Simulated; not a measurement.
# Dielectric response of NaCl (110) films

Aim: the electronic and static ε of rocksalt NaCl (110) from films of several thicknesses in a field.

Calculated with an electronic-structure code; plane-wave DFT, PBE, built-in PAW, in the first sound run; inputs show where later runs differ.

### Step 1. The structure

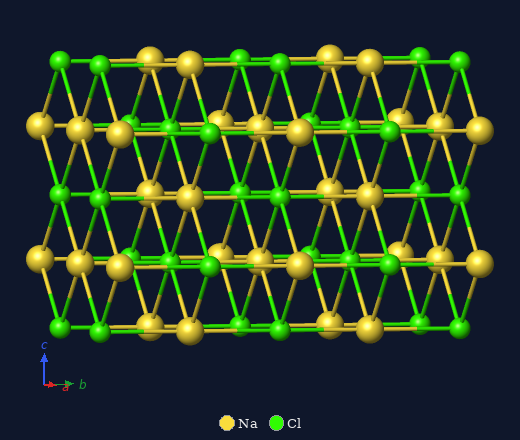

Start, viewed from the side, with the c axis up; sodium yellow, chlorine green. 2×2×1 cells are drawn. Some periodic images of atoms are drawn too.

The cell holds 10 atoms: 5 Na and 5 Cl. Its edges and angles: a = 3.988 Å, b = 5.640 Å, c = 25.976 Å, α = 90.0°, β = 90.0°, γ = 90.0°. It derives from NaCl (rocksalt NaCl). Vacuum lies along c.

### Step 2. Relaxation, 10 atoms, units 5

The structure is relaxed first, because levels and dipoles at a surface follow the positions of the outer atoms.

The input, input.yaml:

```yaml
crystal:
  lattice:
    - [3.98808225, 0.0, 0.0]
    - [0.0, 5.64, 0.0]
    - [0.0, 0.0, 25.9761644918]
  atoms:
    - { symbol: Na, position: [0.5, 0.5, 0.346471474] }
    - { symbol: Cl, position: [0.5, 0.0, 0.346471474] }
    - { symbol: Na, position: [0.0, 0.0, 0.423235737] }
    - { symbol: Cl, position: [0.0, 0.5, 0.423235737] }
    - { symbol: Na, position: [0.5, 0.5, 0.5] }
    - { symbol: Cl, position: [0.5, 0.0, 0.5] }
    - { symbol: Na, position: [0.0, 0.0, 0.576764263] }
    - { symbol: Cl, position: [0.0, 0.5, 0.576764263] }
    - { symbol: Na, position: [0.5, 0.5, 0.653528526] }
    - { symbol: Cl, position: [0.5, 0.0, 0.653528526] }
kpoints:
  mp_grid: { grid: [8, 6, 1] }
hamiltonian:
  xc: pbe
scf:
  occupations: { method: fixed }
  convergence: { dr2_threshold: 1.0e-09 }
efield:
  axis: 3
  dipole_correction: true
  ramp_position: 0.97
  ramp_width: 0.06
relax:
  f_tol: 0.003
  max_steps: 100
output:
  write_potential: true
  write_density: true
  volumetric_format: npy
```

Started as:

```bash
$ dft run input.yaml --threads 8 --pin off --max-ram 12288MiB --backend cpu --events-out ev --progress --plain --runs-dir out
```

Numbers of over 12 decimals in the logs are rounded to 6 here.

Log:

```text
Engine: dft, aarch64-unknown-linux-gnu
Pseudopotentials: kind: paw
Pseudopotential: Na, paw, valence charge 9, recommended cutoff 420 eV (normal), Na.paw
Pseudopotential: Cl, paw, valence charge 7, recommended cutoff 420 eV (normal), Cl.paw
Functional definition: PBE
  parameter kappa = 0.804
  parameter beta = 0.066725
  exchange = pbe_x(kappa = kappa, mu = beta*pi^2/3)
  correlation = pbe_c(beta = beta)
Crystal: 10 atoms, lattice volume = 584.276 Å³
Basis set: ecut = 420 eV, 11485 PW (Γ), exchange–correlation on 54×80×360 points (8 copies of the dense FFT grid, shifted against one another)
Bands: 50, of which v1, the nominal top of the filled ones, is band 40 counted from 1 (39 counted from 0)
Symmetry: 4 space group operations
k-points: 20 of 48
Non-local potential: Na, projectors of the file, l = 0: 3, l = 1: 2, l = 2: 1
Non-local potential: Cl, projectors of the file, l = 0: 2, l = 1: 2, l = 2: 2
PAW form: soft (Blöchl's): semilocal exchange-correlation on the pseudo side does not see the compensation charge
PAW one-centre angular grid: Na, 110 points (default); XC on 64 Gauss nodes
PAW one-centre angular grid: Cl, 110 points (default); XC on 64 Gauss nodes
Initial density: superposition of atomic densities (neutral atoms: chi_scale 0, normalization atom), corrected by the library's trained network
Initial wavefunctions: pseudopotential atomic-orbital guess
Functional: x = pbe(κ = 0.804, μ = 0.219515), c = pbe(β = 0.066725)
SCF iter   1: F=—  HF=-12846.790396 eV  |F-HF|=—  |Δ(HF+E_count)|=         —  Δρ=3.07e-4  dr2=2.17e-3  ethr=1.77e-3  p=0.000 e·Å  D=4.11e-14 V/Å  ΔV_dip=-0.00 eV  dr2_dipole=2.29e-9  V_vac-E_F(+/−)=5.81/5.81 eV  ⟨swp⟩=5.6  Hψ=3438  notcnv=0  defer=153
efield: sawtooth ramp at fractional position 0.9700 (set: `efield.ramp_position`, or a place that a band, a saddle search or an elastic batch's reference lends), width 0.0600; the density the first Hamiltonian is built on has a dipole p = 0.000 e·Å; the dipole correction subtracts the counter field D = 4.11e-14 V/Å, which shifts the + side's vacuum level by -0.00 eV against the − side's; the planar-averaged density in the ramp window peaks in size at 3.8e-6 e/Å³
preconditioner: auto → Resta (q_TF=auto, 1.959 Å⁻¹)  ε∞=1.8  [insulator: Δε(μ)=4.102 eV  Ē_g=10.953 eV  n_scr=72 (ndim 8)  ℏωp=9.7 eV  f_vac=0.592  ε∞_Penn≈1.8  vacuum switching on, ρ_ref=8.7e-3 e/Å³]
SCF iter   2: F=—  HF=-12846.791347 eV  |F-HF|=—  |Δ(HF+E_count)|=   9.51e-4  Δρ=1.67e-4  dr2=4.10e-4  ethr=2.71e-6  p=-0.000 e·Å  D=-1.08e-5 V/Å  ΔV_dip=0.00 eV  dr2_dipole=9.23e-10  V_vac-E_F(+/−)=5.82/5.82 eV  ⟨swp⟩=3.9  Hψ=2025  notcnv=0  defer=160
density mixer auto → msr1: gapped (density of states about μ 0.00 of a free-electron gas's, 72 screened modes)
SCF iter   3: F=—  HF=-12846.792120 eV  |F-HF|=—  |Δ(HF+E_count)|=   7.73e-4  Δρ=6.82e-5  dr2=4.03e-5  ethr=5.13e-7  p=0.000 e·Å  D=3.54e-6 V/Å  ΔV_dip=-0.00 eV  dr2_dipole=1.60e-10  V_vac-E_F(+/−)=5.82/5.82 eV  ⟨swp⟩=3.2  Hψ=1315  notcnv=0  defer=160
SCF iter   4: F=—  HF=-12846.792159 eV  |F-HF|=—  |Δ(HF+E_count)|=   3.94e-5  Δρ=1.74e-5  dr2=1.83e-6  ethr=5.04e-8  p=0.000 e·Å  D=1.61e-6 V/Å  ΔV_dip=-0.00 eV  dr2_dipole=8.21e-12  V_vac-E_F(+/−)=5.82/5.82 eV  ⟨swp⟩=2.1  Hψ=1652  notcnv=0  defer=160
SCF iter   5: F=—  HF=-12846.792201 eV  |F-HF|=—  |Δ(HF+E_count)|=   4.17e-5  Δρ=4.31e-6  dr2=8.41e-8  ethr=2.29e-9  p=0.000 e·Å  D=2.07e-7 V/Å  ΔV_dip=-0.00 eV  dr2_dipole=1.75e-12  V_vac-E_F(+/−)=5.82/5.82 eV  ⟨swp⟩=2.0  Hψ=1292  notcnv=0  defer=160
SCF iter   6: F=—  HF=-12846.792201 eV  |F-HF|=—  |Δ(HF+E_count)|=   1.83e-7  Δρ=1.17e-6  dr2=1.06e-8  ethr=1.05e-10  p=-0.000 e·Å  D=-3.44e-7 V/Å  ΔV_dip=0.00 eV  dr2_dipole=1.70e-12  V_vac-E_F(+/−)=5.82/5.82 eV  ⟨swp⟩=2.0  Hψ=1709  notcnv=0  defer=160
SCF iter   7: F=-12846.792201 eV  HF=-12846.792201 eV  |F-HF|=1.88e-9  |Δ(HF+E_count)|=   1.24e-8  Δρ=3.04e-7  dr2=4.69e-10  ethr=1.25e-12  p=-0.000 e·Å  D=-3.26e-9 V/Å  ΔV_dip=0.00 eV  dr2_dipole=5.44e-15  V_vac-E_F(+/−)=5.82/5.82 eV  ⟨swp⟩=5.0  Hψ=5293  notcnv=0
SCF 1 converged in 7 iterations: F = -12846.792201 eV  dr2 = 4.69e-10
  greatest PAW one-centre occupation: 0.999 electrons in one spin orbital (limit 2), on the Na atom at site 8 (counted from 0), in its partial waves of l = 0
relax step   1: F+E_penalty+E_count = -12846.79220105 eV  Δ(F+E_penalty+E_count) = +0.000e0 eV  max|allowed force component| = 3.133e-1 eV/Å  Δτ_max = 0.0000 Å  (7 SCF iters, accepted)
Initial density: handed on by an earlier stage of this run
Initial wavefunctions: those handed on with the density
iter 1 solved again at ethr=7.08e-5 eV; its pass at ethr=3.10e-3 eV (dr2=5.66e-2 eV) is discarded
SCF iter   1: F=—  HF=-12846.859616 eV  |F-HF|=—  |Δ(HF+E_count)|=         —  Δρ=1.34e-3  dr2=5.79e-2  ethr=7.08e-5  p=-0.000 e·Å  D=-3.26e-9 V/Å  ΔV_dip=0.00 eV  dr2_dipole=3.72e-14  V_vac-E_F(+/−)=5.86/5.86 eV  ⟨swp⟩=2.2  Hψ=3348  notcnv=0  defer=154
efield: sawtooth ramp at fractional position 0.9700 (set: `efield.ramp_position`, or a place that a band, a saddle search or an elastic batch's reference lends), width 0.0600; the density the first Hamiltonian is built on has a dipole p = -0.000 e·Å; the dipole correction subtracts the counter field D = -3.26e-9 V/Å, which shifts the + side's vacuum level by +0.00 eV against the − side's; the planar-averaged density in the ramp window peaks in size at 8.4e-6 e/Å³
preconditioner: auto → Resta (q_TF=auto, 1.959 Å⁻¹)  ε∞=1.8  [insulator: Δε(μ)=4.294 eV  Ē_g=11.117 eV  n_scr=72 (ndim 8)  ℏωp=9.7 eV  f_vac=0.592  ε∞_Penn≈1.8  vacuum switching on, ρ_ref=9.0e-3 e/Å³]
SCF iter   2: F=—  HF=-12846.849447 eV  |F-HF|=—  |Δ(HF+E_count)|=   1.02e-2  Δρ=7.35e-4  dr2=6.37e-3  ethr=7.08e-5  p=-0.000 e·Å  D=-4.73e-8 V/Å  ΔV_dip=0.00 eV  dr2_dipole=3.93e-14  V_vac-E_F(+/−)=6.08/6.08 eV  ⟨swp⟩=3.1  Hψ=1243  notcnv=0  defer=160  κ⁻¹=1.0e0(r=1)
density mixer auto → broyden: gapped, where msr1 would fit the directions that read negative (density of states about μ 0.00 of a free-electron gas's, 72 screened modes)
SCF iter   3: F=—  HF=-12846.851239 eV  |F-HF|=—  |Δ(HF+E_count)|=   1.79e-3  Δρ=2.92e-4  dr2=1.10e-3  ethr=7.96e-6  p=0.000 e·Å  D=5.10e-9 V/Å  ΔV_dip=-0.00 eV  dr2_dipole=9.01e-15  V_vac-E_F(+/−)=6.19/6.19 eV  ⟨swp⟩=4.0  Hψ=1217  notcnv=0  defer=160  κ⁻¹=4.2e-2(r=2)
[...]
SCF iter   5: F=—  HF=-12846.861473 eV  |F-HF|=—  |Δ(HF+E_count)|=   3.68e-5  Δρ=7.27e-6  dr2=1.71e-7  ethr=2.13e-9  p=-0.000 e·Å  D=-1.76e-8 V/Å  ΔV_dip=0.00 eV  dr2_dipole=1.86e-16  V_vac-E_F(+/−)=6.22/6.22 eV  ⟨swp⟩=2.1  Hψ=1193  notcnv=0  defer=136  κ⁻¹=5.0e-5(r=4)
SCF iter   6: F=—  HF=-12846.861474 eV  |F-HF|=—  |Δ(HF+E_count)|=   2.22e-7  Δρ=8.66e-7  dr2=2.45e-9  ethr=2.13e-10  p=-0.000 e·Å  D=-6.42e-9 V/Å  ΔV_dip=0.00 eV  dr2_dipole=4.64e-17  V_vac-E_F(+/−)=6.22/6.22 eV  ⟨swp⟩=2.0  Hψ=1236  notcnv=0  defer=136  κ⁻¹=2.7e-6(r=5)
SCF iter   7: F=-12846.861474 eV  HF=-12846.861474 eV  |F-HF|=1.16e-8  |Δ(HF+E_count)|=   1.89e-8  Δρ=4.30e-7  dr2=4.81e-10  ethr=1.25e-12  p=-0.000 e·Å  D=-8.06e-9 V/Å  ΔV_dip=0.00 eV  dr2_dipole=6.38e-16  V_vac-E_F(+/−)=6.22/6.22 eV  ⟨swp⟩=7.1  Hψ=5204  notcnv=0
SCF 3 converged in 7 iterations: F = -12846.861474 eV  dr2 = 4.81e-10
  greatest PAW one-centre occupation: 0.999 electrons in one spin orbital (limit 2), on the Na atom at site 0 (counted from 0), in its partial waves of l = 0
relax step   3: F+E_penalty+E_count = -12846.86147360 eV  Δ(F+E_penalty+E_count) = -9.679e-3 eV  max|allowed force component| = 2.358e-2 eV/Å  Δτ_max = 0.0408 Å  (7 SCF iters, accepted)
[...]
relax step   4: F+E_penalty+E_count = -12846.86181058 eV  Δ(F+E_penalty+E_count) = -3.370e-4 eV  max|allowed force component| = 3.246e-3 eV/Å  Δτ_max = 0.0149 Å  (6 SCF iters, accepted)
SCF iter   1: F=—  HF=-12846.861778 eV  |F-HF|=—  |Δ(HF+E_count)|=         —  Δρ=3.41e-5  dr2=2.36e-5  ethr=3.38e-7  p=0.000 e·Å  D=8.08e-9 V/Å  ΔV_dip=-0.00 eV  dr2_dipole=1.71e-18  V_vac-E_F(+/−)=6.22/6.22 eV  ⟨swp⟩=2.5  Hψ=1687  notcnv=0  defer=160
efield: sawtooth ramp at fractional position 0.9700 (set: `efield.ramp_position`, or a place that a band, a saddle search or an elastic batch's reference lends), width 0.0600; the density the first Hamiltonian is built on has a dipole p = 0.000 e·Å; the dipole correction subtracts the counter field D = 8.08e-9 V/Å, which shifts the + side's vacuum level by -0.00 eV against the − side's; the planar-averaged density in the ramp window peaks in size at 8.1e-6 e/Å³
preconditioner: auto → Resta (q_TF=auto, 1.959 Å⁻¹)  ε∞=1.8  [insulator: Δε(μ)=4.248 eV  Ē_g=11.176 eV  n_scr=72 (ndim 8)  ℏωp=9.7 eV  f_vac=0.592  ε∞_Penn≈1.8  vacuum switching on, ρ_ref=9.1e-3 e/Å³]
SCF iter   2: F=—  HF=-12846.861772 eV  |F-HF|=—  |Δ(HF+E_count)|=   5.15e-6  Δρ=1.59e-5  dr2=1.37e-6  ethr=2.95e-8  p=0.000 e·Å  D=7.20e-9 V/Å  ΔV_dip=-0.00 eV  dr2_dipole=5.60e-15  V_vac-E_F(+/−)=6.22/6.22 eV  ⟨swp⟩=2.0  Hψ=1454  notcnv=0  defer=113  κ⁻¹=1.0e0(r=1)
density mixer auto → broyden: gapped, where msr1 would fit the directions that read negative (density of states about μ 0.00 of a free-electron gas's, 72 screened modes)
SCF iter   3: F=—  HF=-12846.861819 eV  |F-HF|=—  |Δ(HF+E_count)|=   4.67e-5  Δρ=6.72e-6  dr2=2.69e-7  ethr=1.72e-9  p=-0.000 e·Å  D=-1.28e-8 V/Å  ΔV_dip=0.00 eV  dr2_dipole=2.89e-17  V_vac-E_F(+/−)=6.22/6.22 eV  ⟨swp⟩=1.1  Hψ=938  notcnv=0  defer=77  κ⁻¹=1.9e-2(r=2)
SCF iter   4: F=—  HF=-12846.861819 eV  |F-HF|=—  |Δ(HF+E_count)|=   6.24e-8  Δρ=1.07e-6  dr2=6.55e-9  ethr=3.36e-10  p=-0.000 e·Å  D=-1.19e-8 V/Å  ΔV_dip=0.00 eV  dr2_dipole=9.18e-18  V_vac-E_F(+/−)=6.22/6.22 eV  ⟨swp⟩=2.0  Hψ=1277  notcnv=0  defer=81  κ⁻¹=3.3e-4(r=3)
SCF iter   5: F=-12846.861819 eV  HF=-12846.861819 eV  |F-HF|=2.97e-9  |Δ(HF+E_count)|=   9.92e-9  Δρ=3.15e-7  dr2=6.73e-10  ethr=1.25e-12  p=-0.000 e·Å  D=-1.25e-8 V/Å  ΔV_dip=0.00 eV  dr2_dipole=1.52e-15  V_vac-E_F(+/−)=6.22/6.22 eV  ⟨swp⟩=7.2  Hψ=5350  notcnv=0
SCF 5 converged in 5 iterations: F = -12846.861819 eV  dr2 = 6.73e-10
relax step   5: F+E_penalty+E_count = -12846.86181915 eV  Δ(F+E_penalty+E_count) = -8.573e-6 eV  max|allowed force component| = 4.705e-5 eV/Å  Δτ_max = 0.0023 Å  (5 SCF iters, accepted)
NSCF: frozen V_eff on 20 k-points
the search or the solves at the SCF's close seem to have found levels that the self-consistency loop had missed (the run counts 2). By its estimate they hold under 1e-12 electrons; where the run keeps them, the occupations were computed again with them
WARN: The output density's exchange-correlation potential varies sharply where the density is thin. Do not read a vacuum level from v_tot or v_xc, or from such a field of the output density. On a cell that repeats whose density bears no net charge and no dipole along the vacuum's axis use v_es (v_loc + v_h of the components); under efield.dipole_correction with no amplitude use v_es + v_field, which holds any externa [...]
SCF converged after 5 iterations
Stability not checked: this state was not tested for a lower state beside it, because the mixer in use, unlike msr1, does not test its closes by its own steps (another_mixer; see scf.mixing.algorithm and scf.lower_state_search)
Free energy (F): -12846.861819 eV
Harris-Foulkes:  -12846.861819 eV  (|F-HF|=2.97e-9)
Internal energy: -12846.861819 eV  (E = F + TS)
E sigma→0 (E₀):  -12846.861819 eV
Fermi energy:    -3.189847 eV
Dipole field:    D = 0.000000 V/Å  (p = 0.000000 e·Å, saw-weighted, corrected)
Work function:   Φ+ = 6.2191 eV   Φ− = 6.2191 eV
Levels:          The Fermi level and band energies are counted from a zero that moves with the ramp; work functions are not
--- Per-component energies (eV) ---
  E_band       = -1559.585950
  E_kinetic    = 1413.128926
  E_local      = -50678.281238  (includes V_loc(G=0)·N_el)
  E_nonlocal   = 717.632260
  E_hartree    = 24018.581266
  E_xc         = -734.273592
  E_vxc        = -865.306073  (∫ρ·V_xc dr)
  E_paw        = -4612.642830  (= ΣΔE_a)
  E_vpaw       = -183.924331  (= ΣTr[D̂ρ^β])
  E_aug_tail   = 0.000314  (compensation charges beyond the density's cutoff)
  E_efield     = 0.000000  (sawtooth field / dipole correction)
  E_vefield    = 0.000000  (∫n·V_field dr)
  E_ewald      = 17028.993075
  E_smearing   = -0.000000  (= −TS)
  E_closure    = 0.000000  (closes the sum)
  Σ components = -12846.861819   (vs F -12846.861819, Δ=0.00e0)
--- Forces (eV/Å), atoms counted from 1 ---
  atom   1  Na     0.00000000     0.00000000     0.00004705
  atom   2  Cl     0.00000000     0.00000000    -0.00000662
  atom   3  Na     0.00000000     0.00000000     0.00001247
  atom   4  Cl     0.00000000     0.00000000     0.00001206
  atom   5  Na     0.00000000     0.00000000     0.00000007
  atom   6  Cl     0.00000000     0.00000000    -0.00000006
  atom   7  Na     0.00000000     0.00000000    -0.00001239
  atom   8  Cl     0.00000000     0.00000000    -0.00001218
  atom   9  Na     0.00000000     0.00000000    -0.00004700
  atom  10  Cl     0.00000000     0.00000000     0.00000658
  max |Σ_I F_I| component: 2.11e-8 eV/Å
--- Band table (eV; the first three rows and the last of 20) ---
  k-point 0: bands = [... 36 lower, -3.6853, -3.5948, -3.1899, -3.1898, 1.0589, 1.3811, 2.5176, 3.1384, ... 6 higher]
  k-point 1: bands = [... 36 lower, -3.7017, -3.5979, -3.1966, -3.1962, 1.3109, 1.5593, 2.6187, 3.2485, ... 6 higher]
  k-point 2: bands = [... 36 lower, -3.6884, -3.6106, -3.2090, -3.2089, 1.8914, 2.0146, 2.9463, 3.4726, ... 6 higher]
  k-point 19: bands = [... 36 lower, -3.8953, -3.8936, -3.6853, -3.5246, 3.1614, 3.4966, 3.9111, 4.3989, ... 6 higher]
--- Relaxed structure (5 steps of the walk, 5 accepted, 0 SCFs on fresh bases) ---
  F+E_penalty+E_count = -12846.86181915 eV   max|allowed force component| = 4.705e-5 eV/Å
  atoms:
    - { symbol: Na, position: [0.5, 0.5, 0.351087] }
    - { symbol: Cl, position: [0.5, 0.0, 0.343875] }
    - { symbol: Na, position: [0.0, 0.0, 0.418699] }
    - { symbol: Cl, position: [0.0, 0.5, 0.422067] }
    - { symbol: Na, position: [0.5, 0.5, 0.500000] }
    - { symbol: Cl, position: [0.5, 0.0, 0.500000] }
    - { symbol: Na, position: [0.0, 0.0, 0.581301] }
    - { symbol: Cl, position: [0.0, 0.5, 0.577933] }
    - { symbol: Na, position: [0.5, 0.5, 0.648913] }
    - { symbol: Cl, position: [0.5, 0.0, 0.656125] }
```

Run time: 23 s. Hardware: 8 threads of Arm Neoverse V2, shared host; peak memory 1.5 GiB; 2.9 min of CPU time.

Relaxation path:

```
step  energy less that of the first step (eV)  largest force component (eV/Å)
   1                                   0.0000                          0.3133
   2                                  -0.0596                          0.1125
   3                                  -0.0693                          0.0236
   4                                  -0.0696                          0.0032
   5                                  -0.0696                          0.0000
```

Forces are held to the 4 operations that the run works with; a distortion that breaks them can't arise in this run.

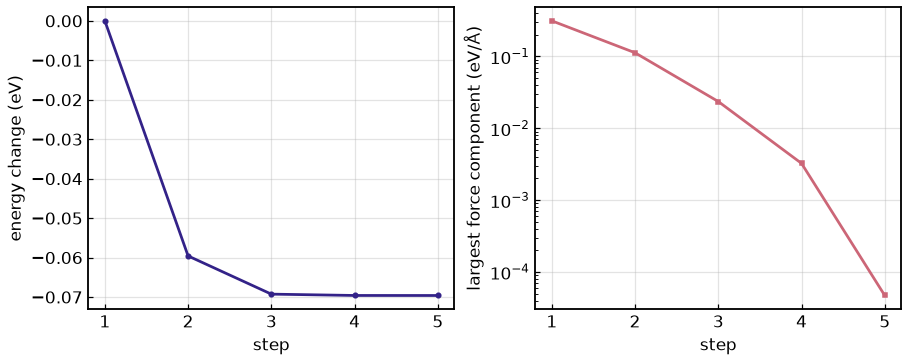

Energy and largest force along the relaxation.

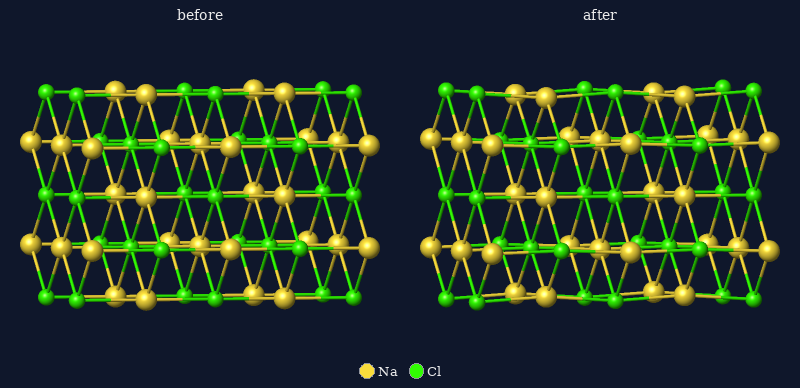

The structure before and after the relaxation, drawn at the same scale.

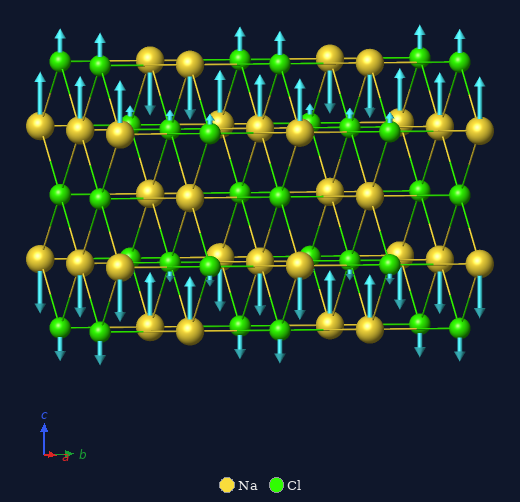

Displacements in the relaxation, exaggerated; the longest in the cell stands for 0.12 Å. 2×2×1 cells are drawn. Some periodic images of atoms are drawn too.

The atoms that moved most (Å):

```
atom     dx     dy      dz  length
 Na9  0.000  0.000  -0.120   0.120
 Na1  0.000  0.000   0.120   0.120
 Na3  0.000  0.000  -0.118   0.118
 Na7  0.000  0.000   0.118   0.118
Cl10  0.000  0.000   0.067   0.067
 Cl2  0.000  0.000  -0.067   0.067
 Cl4  0.000  0.000  -0.030   0.030
 Cl8  0.000  0.000   0.030   0.030
```

Numbers from this step:

| Quantity | Value |
| --- | --- |
| gap on the k-mesh | 4.249 eV |
| dipole along the normal | 5.87e-8 e·Å |
| ionisation energy, upper face | 6.219 eV |
| electron affinity, upper face | 1.970 eV |

Running mean over 1.994 Å of the planar mean; the ramp of the sawtooth is left out. The electron's electrostatic potential energy less the highest filled level by z:

```
z (Å)  electron's electrostatic potential energy less the highest filled level (eV)
    4                                                                          6.22
    6                                                                          6.21
    8                                                                          3.36
   10                                                                        0.0327
   12                                                                         0.780
   14                                                                         0.783
   16                                                                        0.0317
   18                                                                          3.47
   20                                                                          6.21
   22                                                                          6.22
```

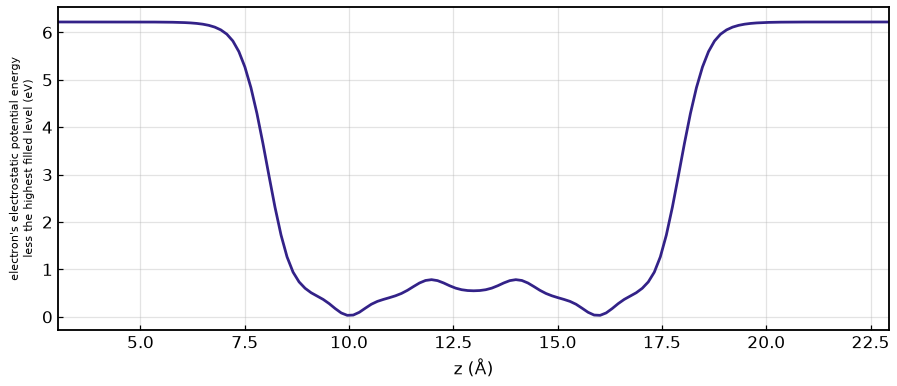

Electron's electrostatic potential energy less the highest filled level, plotted against z.

The relaxation took 5 steps and lowered the energy by 0.070 eV; the largest force on the free atoms ends at 4.7e-5 eV/Å.

The gap is 4.25 eV, with the valence edge 6.22 eV and the conduction edge 1.97 eV under the upper vacuum level.

[end of part 1 of 6]

[Logs are printed without paths, hosts, clocks, repeated set-up lines and the standing remarks that a program may print on its own settings, such as how far it seeks lower states.]

[Hosts, paths, dates, database ids (printed as entryN), source tags and the programs' standing remarks are cut or masked in the printed files.]

[Maps of the electrostatic potential energy from the program leave out the sawtooth potential of an applied field or a dipole correction, so their vacuum need not be flat; planar profiles and work functions include it.]
